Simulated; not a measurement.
Geometry relaxation of MoN (part 2 of 2)

The same run, continued: MoN (4 atoms in the cell); DFT, PBE, PAW with the program's default frozen-core files, scalar-relativistic, no spin polarisation; cutoff 420 eV, 13×13×7 k-mesh, Fermi–Dirac smearing of 0.05 eV. The structure was built on a prototype by a generator; it need not be a known phase. It belongs to a series of runs on one base structure; here: cell and atoms relaxed from a first guess.

Geometry of the input (Å; fractional positions):
```
3.1589  0.0000  0.0000
-1.5794  2.7356  0.0000
0.0000  0.0000  5.1489
Mo 0.3333  0.6667  0.0000
Mo 0.6667  0.3333  0.5000
N  0.3333  0.6667  0.3760
N  0.6667  0.3333  0.8760
```

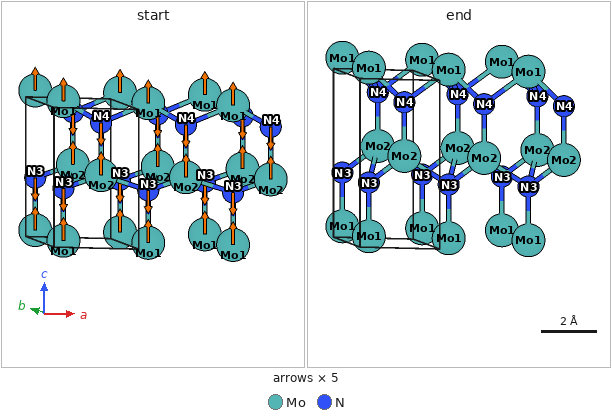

Figure 1. Before (left) and after (right) the relaxation, at one scale (ball-and-stick view of the cell of the calculation, repeated 3 × 2 × 1, seen slightly off an axis). The orange arrows give the displacements (without the part carried along by the change of the cell), magnified 5 times. The largest moves relative to the cell, 0.18 Å, are those of Mo1, Mo2, N3 and N4. Largest moves by element: N 0.18 Å, Mo 0.18 Å. Cell: a = b 3.159 → 2.972 Å (−5.9 %), c 5.149 → 6.218 Å (+20.8 %). Volume +6.9 %. Among the contacts that change: Mo1–N4 1.932 → 2.052 Å, Mo1–N3 1.936 → 1.982 Å. Among the angles that change: N4–Mo1–N4 109.6° → 92.8°, Mo2–N3–Mo2 109.6° → 92.8°, N3–Mo1–N4 109.3° → 123.3°. The space group stays P6_3mc (No. 186). Over 11 geometry steps the energy falls by 1.212 eV per cell of the calculation. The largest force component goes from 1.2 to under 0.0001 eV/Å. Pressure: 38.81 GPa at the start and 0.00 GPa at the end. 2 further SCFs at an unchanged geometry re-selected the plane-wave basis for the new cell. The energy change given includes the shifts at the re-selections in mid-walk, which come without any move. A last SCF at the same geometry on a re-selected plane-wave basis shifts the energy by next to nothing (0.0 meV per cell of the calculation). (Atoms are counted from 1 in the order of the input.)

```
basis re-selected at this cell: Δ(F+E_penalty+E_count) = -1.580e-5 eV, ΔP = +0.000 GPa vs the last step (what re-selecting the basis moved, of the pressure what is left beyond the Pulay correction that the steps carried, after the strain that the cell walked since its last selection, with what the two solves' SCF thresholds leave and, on support functions, any second-order correction that the steps lacked; it is no measure of the basis error at this ecutwfc). This SCF's stress stands 1.01e-3 GPa from its target on what of the cell is left free (relax.cell.stress_tol is 5.00e-2 GPa) and its largest allowed force component is 5.91e-5 eV/Å (relax.f_tol is 5.00e-3 eV/Å): within both
SCF converged after 7 iterations
Free energy (F): -10680.663779 eV
Harris-Foulkes:  -10680.663779 eV  (|F-HF|=3.64e-12)
Internal energy: -10680.641074 eV  (E = F + TS)
E sigma→0 (E₀):  -10680.652426 eV
Entropy (-TS):   -0.022705 eV (-5.676 meV/atom)
Fermi energy:    16.888285 eV
--- Per-component energies (eV) ---
  E_band       = -170.172177
  E_kinetic    = 1142.247529
  E_local      = -2211.538476  (includes V_loc(G=0)·N_el)
  E_nonlocal   = 376.554521
  E_hartree    = 728.358629
  E_xc         = -485.831046
  E_vxc        = -609.128763  (∫ρ·V_xc dr)
  E_paw        = -6656.314296  (= ΣΔE_a)
  E_vpaw       = -325.024594  (= ΣTr[D̂ρ^β])
  E_aug_tail   = 0.000348  (compensation charges beyond the density's cutoff)
  E_ewald      = -3574.118284
  E_smearing   = -0.022705  (= −TS)
  E_closure    = 0.000000  (closes the sum)
  Σ components = -10680.663779   (vs F -10680.663779, Δ=0.00e0)
--- Forces (eV/Å), atoms counted from 1 ---
  atom   1  Mo    -0.00000000    -0.00000000     0.00005870
  atom   2  Mo     0.00000000     0.00000000     0.00005870
  atom   3  N     -0.00000000     0.00000000    -0.00005944
  atom   4  N      0.00000000    -0.00000000    -0.00005944
  max |Σ_I F_I| component: 1.48e-6 eV/Å
--- Stress (GPa, compression-positive) ---
       -0.000182       0.000000       0.000000
        0.000000      -0.000182      -0.000000
        0.000000      -0.000000      -0.001014
  P = ⅓ Tr σ = -0.0005 GPa (-0.005 kbar)
--- Band table (eV; the first three rows and the last of 84) ---
  k-point 0: bands = ["-44.7901", "-44.7741", "-19.2318", "-18.9523", "-18.5129", "-18.5129", "-18.4939", "-18.4939", "0.3670", "1.6897", "9.7577", "10.0078", "11.8045", "11.8045", "12.5666", "12.5666", "15.2878", "16.1582", "16.1582", "16.8589", "17.5503", "17.5503", "18.8582"]
  k-point 1: bands = ["-44.7893", "-44.7749", "-19.2183", "-18.9665", "-18.5119", "-18.5119", "-18.4949", "-18.4949", "0.4299", "1.6219", "9.7425", "9.9525", "11.8362", "11.8362", "12.5209", "12.5209", "15.4871", "16.2078", "16.2078", "16.8968", "17.4230", "17.4230", "19.0523"]
  k-point 2: bands = ["-44.7871", "-44.7771", "-19.1803", "-19.0061", "-18.5093", "-18.5093", "-18.4975", "-18.4975", "0.6076", "1.4329", "9.7113", "9.8348", "11.9275", "11.9275", "12.3985", "12.3985", "15.9816", "16.3514", "16.3514", "16.9535", "17.1516", "17.1516", "19.5146"]
  k-point 83: bands = ["-44.6833", "-44.6829", "-19.0852", "-19.0845", "-18.9499", "-18.9458", "-18.9073", "-18.9070", "1.8112", "1.8340", "10.1861", "10.5093", "10.8772", "10.9000", "12.5221", "12.5838", "15.1742", "15.2791", "16.3725", "16.5817", "19.0677", "19.1305", "19.3339"]
--- Relaxed structure (12 steps of the walk, 12 accepted, 3 SCFs on fresh bases) ---
  F+E_penalty+E_count = -10680.66377885 eV   max|allowed force component| = 5.907e-5 eV/Å   (the final SCF, on the basis selected at the relaxed cell)
  cell:  # Å, volume = 47.5477 Å³
    - [2.971503618347436, 1.6024009123534017e-32, 5.608403193236905e-33]
    - [-1.485751809173718, 2.573397620926259, 7.507159639358325e-18]
    - [5.130544349675056e-34, 1.4129689681788174e-17, 6.217932195176125]
  atoms:
    - { symbol: Mo, position: [0.33333333333333337, 0.6666666666666667, 0.028584936360941747] }
    - { symbol: Mo, position: [0.6666666666666666, 0.33333333333333337, 0.5285849363609417] }
    - { symbol: N, position: [0.33333333333333337, 0.6666666666666667, 0.3474150636390582] }
    - { symbol: N, position: [0.6666666666666666, 0.33333333333333337, 0.8474150636390579] }
```

### File rho_z.tsv
```
# z_ang	rho[e/angstrom^3]
# format = dft-planar-average/11
# lattice	2.971503618	0.000000000	0.000000000
# lattice	-1.485751809	2.573397621	0.000000000
# lattice	0.000000000	0.000000000	6.217932195
# sites	4
# site	42	0.000000000	1.715598414	0.177739196
# site	42	1.485751809	0.857799207	3.286705294
# site	7	0.000000000	1.715598414	2.160203309
# site	7	1.485751809	0.857799207	5.269169407
0.000000	1.434517e0
0.138176	1.492949e0
0.276353	1.464218e0
0.414529	1.330200e0
0.552705	1.089766e0
0.690881	7.946499e-1
0.829058	5.282822e-1
0.967234	3.483541e-1
1.105410	2.611110e-1
1.243586	2.395214e-1
1.381763	2.602695e-1
1.519939	3.172090e-1
1.658115	4.099771e-1
1.796292	5.277824e-1
1.934468	6.379671e-1
2.072644	7.149388e-1
2.210820	7.618947e-1
2.348997	7.861918e-1
2.487173	8.075326e-1
2.625349	8.749324e-1
2.763525	1.019646e0
2.901702	1.209290e0
3.039878	1.375684e0
3.178054	1.473884e0
3.316231	1.490475e0
3.454407	1.411412e0
3.592583	1.221405e0
3.730759	9.438705e-1
3.868936	6.531139e-1
4.007112	4.259524e-1
4.145288	2.944988e-1
4.283464	2.440114e-1
4.421641	2.452883e-1
4.559817	2.842187e-1
4.697993	3.592941e-1
4.836169	4.673890e-1
4.974346	5.861524e-1
5.112522	6.808580e-1
5.250698	7.415820e-1
5.388875	7.763926e-1
5.527051	7.945927e-1
5.665227	8.322735e-1
5.803403	9.381049e-1
5.941580	1.113057e0
6.079756	1.299206e0
```

### File v_z.tsv
```
# z_ang	v_es[eV]	v_tot[eV]
# format = dft-planar-average/11
# xc	pbe
# density_cutoff_ev	1680
# datasets	Mo=:simpson_from_first_knot:soft	N=:simpson_from_first_knot:soft
# lattice	2.971503618	0.000000000	0.000000000
# lattice	-1.485751809	2.573397621	0.000000000
# lattice	0.000000000	0.000000000	6.217932195
# sites	4
# site	42	0.000000000	1.715598414	0.177739196
# site	42	1.485751809	0.857799207	3.286705294
# site	7	0.000000000	1.715598414	2.160203309
# site	7	1.485751809	0.857799207	5.269169407
0.000000	-4.236036e0	-1.933443e1
0.138176	-5.289947e0	-2.039948e1
0.276353	-4.954635e0	-1.987568e1
0.414529	-3.238947e0	-1.768778e1
0.552705	-3.506300e-1	-1.401181e1
0.690881	3.370220e0	-9.186480e0
0.829058	7.441486e0	-3.874769e0
0.967234	1.125383e1	1.094068e0
1.105410	1.425172e1	4.699161e0
1.243586	1.617642e1	6.732099e0
1.381763	1.712486e1	7.619991e0
1.519939	1.686938e1	6.973957e0
1.658115	1.527969e1	4.814905e0
1.796292	1.287102e1	1.796803e0
1.934468	1.031837e1	-1.324120e0
2.072644	8.238945e0	-3.890838e0
2.210820	6.907708e0	-5.675466e0
2.348997	6.100435e0	-6.942178e0
2.487173	5.272512e0	-8.274549e0
2.625349	3.958874e0	-1.008334e1
2.763525	1.973510e0	-1.250278e1
2.901702	-6.168979e-1	-1.541711e1
3.039878	-3.233853e0	-1.826659e1
3.178054	-4.929841e0	-2.005364e1
3.316231	-5.300996e0	-2.034821e1
3.454407	-4.259433e0	-1.898114e1
3.592583	-1.923586e0	-1.602209e1
3.730759	1.432601e0	-1.170658e1
3.868936	5.398144e0	-6.544818e0
4.007112	9.418878e0	-1.282964e0
4.145288	1.288129e1	3.114756e0
4.283464	1.534459e1	5.874039e0
4.421641	1.677354e1	7.328461e0
4.559817	1.717387e1	7.515173e0
4.697993	1.621750e1	6.044147e0
4.836169	1.413687e1	3.370503e0
4.974346	1.156892e1	1.978967e-1
5.112522	9.192194e0	-2.699613e0
5.250698	7.480998e0	-4.879132e0
5.388875	6.471243e0	-6.335581e0
5.527051	5.722476e0	-7.569868e0
5.665227	4.696194e0	-9.102144e0
5.803403	3.050478e0	-1.122140e1
5.941580	7.372345e-1	-1.391333e1
6.079756	-1.987475e0	-1.691728e1
```

### Trajectory as extended XYZ (Å, eV, eV/Å), 15 frames, from step=1 to step=15
```
4
Lattice="3.1589 0.0000 0.0000 -1.5794 2.7356 0.0000 0.0000 0.0000 5.1489" Properties=species:S:1:pos:R:3:forces:R:3 step=1 energy=-10679.45213 pressure_GPa=38.81
Mo    0.0000    1.8238    0.0000    0.0000   0.0000   1.1724
Mo    1.5794    0.9119    2.5745    0.0000   0.0000   1.1724
N     0.0000    1.8238    1.9360    0.0000   0.0000  -1.1723
N     1.5794    0.9119    4.5105    0.0000   0.0000  -1.1723
4
Lattice="3.2470 0.0000 0.0000 -1.6235 2.8120 0.0000 0.0000 0.0000 5.4016" Properties=species:S:1:pos:R:3:forces:R:3 step=2 energy=-10680.13006 pressure_GPa=3.33
Mo    0.0000    1.8747    0.0244    0.0000   0.0000   0.8661
Mo    1.6235    0.9373    2.7252    0.0000   0.0000   0.8661
N     0.0000    1.8747    2.0067    0.0000   0.0000  -0.8663
N     1.6235    0.9373    4.7074    0.0000   0.0000  -0.8663
4
Lattice="3.2011 0.0000 0.0000 -1.6006 2.7722 0.0000 0.0000 0.0000 5.6567" Properties=species:S:1:pos:R:3:forces:R:3 step=3 energy=-10680.29720 pressure_GPa=-3.62
Mo    0.0000    1.8482    0.0749    0.0000   0.0000   0.4832
Mo    1.6006    0.9241    2.9032    0.0000   0.0000   0.4832
N     0.0000    1.8482    2.0521    0.0000   0.0000  -0.4833
N     1.6006    0.9241    4.8804    0.0000   0.0000  -0.4833
4
Lattice="3.1157 0.0000 0.0000 -1.5578 2.6982 0.0000 0.0000 0.0000 5.9090" Properties=species:S:1:pos:R:3:forces:R:3 step=4 energy=-10680.45236 pressure_GPa=-5.66
Mo    0.0000    1.7988    0.1355    0.0000   0.0000  -0.2474
Mo    1.5578    0.8994    3.0900    0.0000   0.0000  -0.2474
N     0.0000    1.7988    2.0863    0.0000   0.0000   0.2473
N     1.5578    0.8994    5.0408    0.0000   0.0000   0.2473
4
Lattice="3.0027 0.0000 0.0000 -1.5014 2.6004 0.0000 0.0000 0.0000 6.1559" Properties=species:S:1:pos:R:3:forces:R:3 step=5 energy=-10680.53464 pressure_GPa=-4.01
Mo    0.0000    1.7336    0.1858    0.0000   0.0000  -0.6890
Mo    1.5014    0.8668    3.2637    0.0000   0.0000  -0.6890
N     0.0000    1.7336    2.1288    0.0000   0.0000   0.6891
N     1.5014    0.8668    5.2068    0.0000   0.0000   0.6891
4
Lattice="2.9990 0.0000 0.0000 -1.4995 2.5973 0.0000 0.0000 0.0000 6.0926" Properties=species:S:1:pos:R:3:forces:R:3 step=6 energy=-10680.56290 pressure_GPa=0.98
Mo    0.0000    1.7315    0.1642    0.0000   0.0000   0.0512
Mo    1.4995    0.8658    3.2105    0.0000   0.0000   0.0512
N     0.0000    1.7315    2.1266    0.0000   0.0000  -0.0512
N     1.4995    0.8658    5.1729    0.0000   0.0000  -0.0512
4
Lattice="2.9889 0.0000 0.0000 -1.4945 2.5885 0.0000 0.0000 0.0000 6.1319" Properties=species:S:1:pos:R:3:forces:R:3 step=7 energy=-10680.56494 pressure_GPa=0.08
Mo    0.0000    1.7257    0.1696    0.0000   0.0000   0.0263
Mo    1.4945    0.8628    3.2355    0.0000   0.0000   0.0263
N     0.0000    1.7257    2.1360    0.0000   0.0000  -0.0263
N     1.4945    0.8628    5.2020    0.0000   0.0000  -0.0263
4
Lattice="2.9905 0.0000 0.0000 -1.4953 2.5899 0.0000 0.0000 0.0000 6.1288" Properties=species:S:1:pos:R:3:forces:R:3 step=8 energy=-10680.56493 pressure_GPa=-0.01
Mo    0.0000    1.7266    0.1697    0.0000   0.0000   0.0007
Mo    1.4953    0.8633    3.2341    0.0000   0.0000   0.0007
N     0.0000    1.7266    2.1348    0.0000   0.0000  -0.0007
N     1.4953    0.8633    5.1992    0.0000   0.0000  -0.0007
4
Lattice="2.9905 0.0000 0.0000 -1.4953 2.5899 0.0000 0.0000 0.0000 6.1288" Properties=species:S:1:pos:R:3:forces:R:3 step=9 energy=-10680.65297 pressure_GPa=2.03
Mo    0.0000    1.7266    0.1697    0.0000   0.0000  -0.0312
Mo    1.4953    0.8633    3.2341    0.0000   0.0000  -0.0312
N     0.0000    1.7266    2.1348    0.0000   0.0000   0.0312
N     1.4953    0.8633    5.1992    0.0000   0.0000   0.0312
4
Lattice="2.9744 0.0000 0.0000 -1.4872 2.5759 0.0000 0.0000 0.0000 6.2004" Properties=species:S:1:pos:R:3:forces:R:3 step=10 energy=-10680.66297 pressure_GPa=0.48
Mo    0.0000    1.7173    0.1771    0.0000   0.0000  -0.0374
Mo    1.4872    0.8586    3.2773    0.0000   0.0000  -0.0374
N     0.0000    1.7173    2.1543    0.0000   0.0000   0.0374
N     1.4872    0.8586    5.2545    0.0000   0.0000   0.0374
4
Lattice="2.9730 0.0000 0.0000 -1.4865 2.5747 0.0000 0.0000 0.0000 6.2157" Properties=species:S:1:pos:R:3:forces:R:3 step=11 energy=-10680.66320 pressure_GPa=-0.11
Mo    0.0000    1.7165    0.1772    0.0000   0.0000   0.0088
Mo    1.4865    0.8582    3.2850    0.0000   0.0000   0.0088
N     0.0000    1.7165    2.1599    0.0000   0.0000  -0.0088
N     1.4865    0.8582    5.2678    0.0000   0.0000  -0.0088
4
Lattice="2.9716 0.0000 0.0000 -1.4858 2.5735 0.0000 0.0000 0.0000 6.2170" Properties=species:S:1:pos:R:3:forces:R:3 step=12 energy=-10680.66330 pressure_GPa=0.03
Mo    0.0000    1.7157    0.1777    0.0000   0.0000  -0.0034
Mo    1.4858    0.8578    3.2862    0.0000   0.0000  -0.0034
N     0.0000    1.7157    2.1598    0.0000   0.0000   0.0034
N     1.4858    0.8578    5.2683    0.0000   0.0000   0.0034
4
Lattice="2.9716 0.0000 0.0000 -1.4858 2.5735 0.0000 0.0000 0.0000 6.2170" Properties=species:S:1:pos:R:3:forces:R:3 step=13 energy=-10680.66377 pressure_GPa=0.03
Mo    0.0000    1.7157    0.1777    0.0000   0.0000  -0.0034
Mo    1.4858    0.8578    3.2862    0.0000   0.0000  -0.0034
N     0.0000    1.7157    2.1598    0.0000   0.0000   0.0034
N     1.4858    0.8578    5.2683    0.0000   0.0000   0.0034
4
Lattice="2.9715 0.0000 0.0000 -1.4858 2.5734 0.0000 0.0000 0.0000 6.2179" Properties=species:S:1:pos:R:3:forces:R:3 step=14 energy=-10680.66376 pressure_GPa=-0.00
Mo    0.0000    1.7156    0.1777    0.0000   0.0000   0.0001
Mo    1.4858    0.8578    3.2867    0.0000   0.0000   0.0001
N     0.0000    1.7156    2.1602    0.0000   0.0000  -0.0001
N     1.4858    0.8578    5.2692    0.0000   0.0000  -0.0001
4
Lattice="2.9715 0.0000 0.0000 -1.4858 2.5734 0.0000 0.0000 0.0000 6.2179" Properties=species:S:1:pos:R:3:forces:R:3 step=15 energy=-10680.66378 pressure_GPa=-0.00
Mo    0.0000    1.7156    0.1777    0.0000   0.0000   0.0001
Mo    1.4858    0.8578    3.2867    0.0000   0.0000   0.0001
N     0.0000    1.7156    2.1602    0.0000   0.0000  -0.0001
N     1.4858    0.8578    5.2692    0.0000   0.0000  -0.0001
```

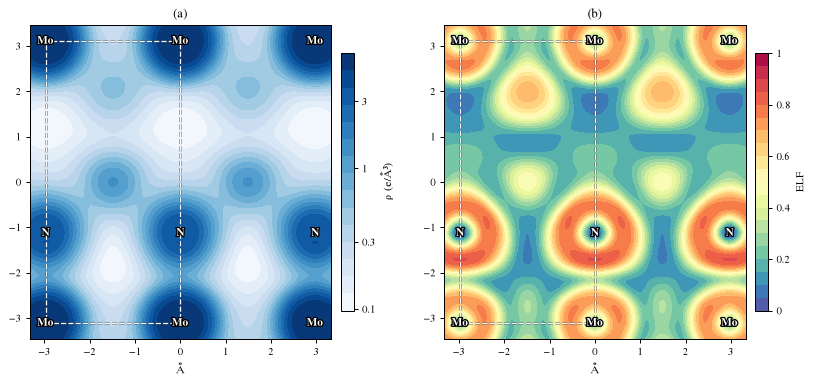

Figure 2. (a) valence charge density (pseudo); (b) electron localisation function on the (010) plane of the conventional cell. The plane passes through Mo and N nuclei. Mo–N (1.98 Å): ρ is about 1 e/Å³ halfway; the ELF is about 0.35 at the midpoint. Away from the nuclei the density in this plane falls to 0.1 e/Å³ at its lowest. The strong features right at Mo lie inside the PAW spheres (semicore, d or f shells) and say nothing about bonding. The plotted fields are those of the smooth pseudo-waves, so they aren't physical inside the PAW spheres.

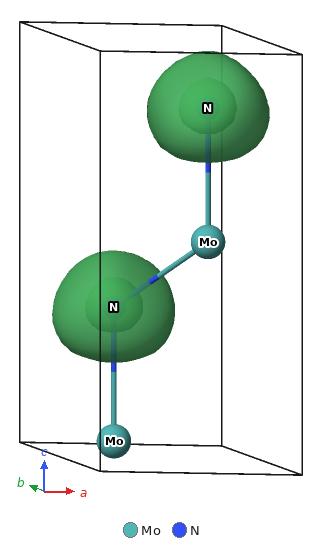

Figure 3. Isosurface of the ELF at 0.65 (green), seen slightly off an axis. Only the valence region is drawn (cores and ρ < 0.01 e/Å³ removed). Sticks mark near contacts. The outline is the cell set on symmetry axes. Profiles from the grid: Mo–N (1.98 Å): the ELF is about 0.35 at the midpoint. Mo–N (2.05 Å): the ELF peaks at about 0.80 in the valence shell of N, 0.6 Å from its nucleus, and drops to about 0.25 between the two atoms; a polar contact without a shared pair, in a metal.

Cost: the run behind this (4 atoms in its input) took 2.2 min of wall time on one thread (processor not recorded). Launch command: `dft run input.yaml --threads 1 --pin off --max-ram 3072MiB --backend cpu --events-out ev --progress --plain --runs-dir out`. The program was a development build.
